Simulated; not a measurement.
System: LaNiO₃, space group Pm-3m (No. 221), 5 atoms in the cell.

```cif
data_structure
_symmetry_space_group_name_H-M 'P 1'
_symmetry_Int_Tables_number 1
_cell_length_a 3.9132
_cell_length_b 3.9132
_cell_length_c 3.9132
_cell_angle_alpha 90.000
_cell_angle_beta 90.000
_cell_angle_gamma 90.000
_cell_volume 59.92
loop_
_atom_site_label
_atom_site_type_symbol
_atom_site_fract_x
_atom_site_fract_y
_atom_site_fract_z
_atom_site_occupancy
Ni1 Ni 0.00000 0.00000 0.00000 1
O1 O 0.50000 0.00000 0.00000 1
O2 O 0.00000 0.50000 0.00000 1
O3 O 0.00000 0.00000 0.50000 1
La1 La 0.50000 0.50000 0.50000 1
```

Level of theory: DFT with r2SCAN, PAW plane waves, Ueff = 1.91 eV on Ni d, spin-polarised, 6×6×6 k mesh, 500 eV cutoff.

What Bader charges does it give?

The Bader charges are La +2.19 e, Ni +1.45 e and O −1.21 e. Summed over the cell, La gives up most (2.2 e) and O takes most (3.6 e). La has the largest basins, 18.0 Å³ on average, and Ni the smallest, 7.3 Å³.

The structure was built from a prototype or by substitution, so it need not be a known phase. The cell is at −11 GPa in this functional.

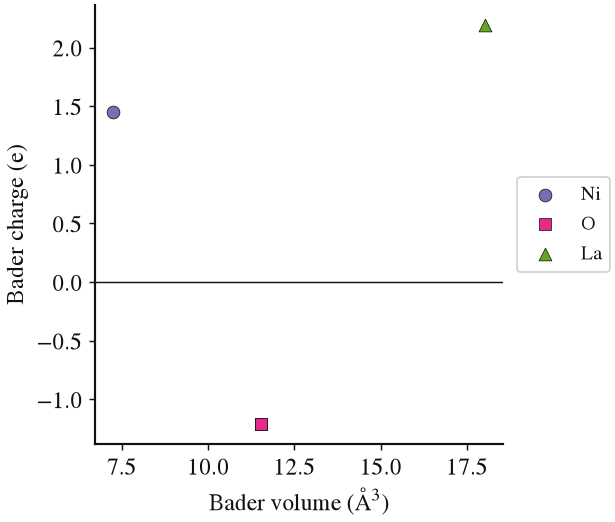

Bader charges of the atoms (positive: electrons lost), against the volumes of their basins.

The run behind this (5 atoms in its input) took 35 s of wall time on one thread of AMD EPYC 9R45 (Zen 5), with a peak memory of 0.85 GiB. Launch command: `dft run input.yaml --threads 1 --pin off --max-ram 2560MiB --backend cpu --events-out ev --progress --plain --runs-dir out`. The host was shared with other jobs. The program was a development build.
